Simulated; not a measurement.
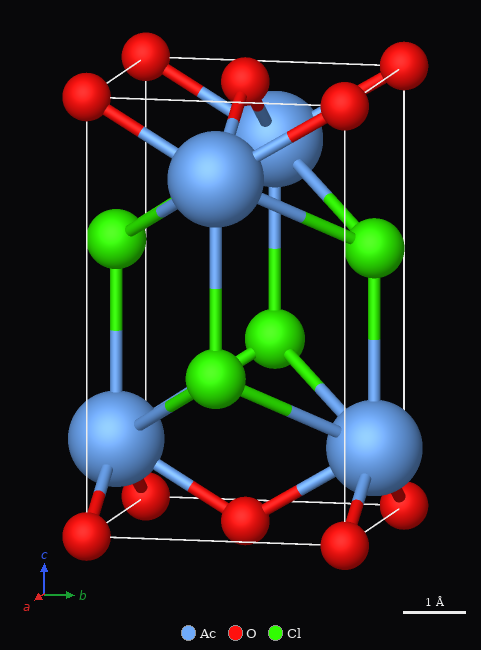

View slightly off an axis, drawn as a ball-and-stick model. Lines trace the edges of the conventional unit cell.

AcClO, PbFCl type, space group P4/nmm (No. 129), a = 4.273 Å, b = 4.273 Å, c = 7.176 Å, α = 90.00°, β = 90.00°, γ = 90.00°. Starting structure: a structure type known for this compound. Earlier steps of the study, as a rule a relaxation of our own, may have changed the cell and positions, so they can lie some per cent off the listed ones. It was run through an electronic-structure code as a DFT input.

This one geometry was computed with an electronic-structure code (DFT, plane waves, PAW) at four levels of theory: r2SCAN, PBE with spin-orbit coupling, PBEsol and LDA.

Question: Which level gives the highest pressure at this volume, and what does that say about its equilibrium volume?

Answer: Highest: PBE with spin-orbit coupling (-0.2 GPa), which points to the largest equilibrium volume. Lowest, with the smallest volume: LDA (-5.9 GPa). Levels within 0.5 GPa of each other can't be told apart.

Question: How does the band gap change with the level of theory?

Answer: LDA: a gap of 4.29 eV on the k-mesh; PBEsol: a gap of 4.34 eV on the k-mesh; PBE with spin-orbit coupling: a gap of 4.40 eV on the k-mesh; r2SCAN: a gap of 4.89 eV on the k-mesh.

Question: Collect the results in a table.

Answer:
| level | cutoff (eV) | k-mesh of the run's cell | gap (eV) | pressure (GPa) |
| --- | --- | --- | --- | --- |
| r2SCAN | 600 | 6×6×4 | 4.89 | -0.9 |
| PBE with spin-orbit coupling | 600 | 6×6×4 | 4.40 | -0.2 |
| PBEsol | 600 | 6×6×4 | 4.34 | -3.6 |
| LDA | 600 | 6×6×4 | 4.29 | -5.9 |

Gaps are taken on the k-mesh or band path of each run.

Wall times with 6 atoms in the input: LDA single point, 6.8 s; PBEsol single point, 6.9 s; r2SCAN single point, 11 s; PBE single point with spin-orbit coupling, 44 s. They ran on 4 threads of Intel Xeon Platinum 8375C (Ice Lake). Launch command: `dft run input.yaml --threads 4 --pin off --max-ram 8192MiB --backend cpu --events-out ev --progress --plain --runs-dir out`. This isn't a like-for-like benchmark. The hosts were shared with other jobs. The program was a development build.
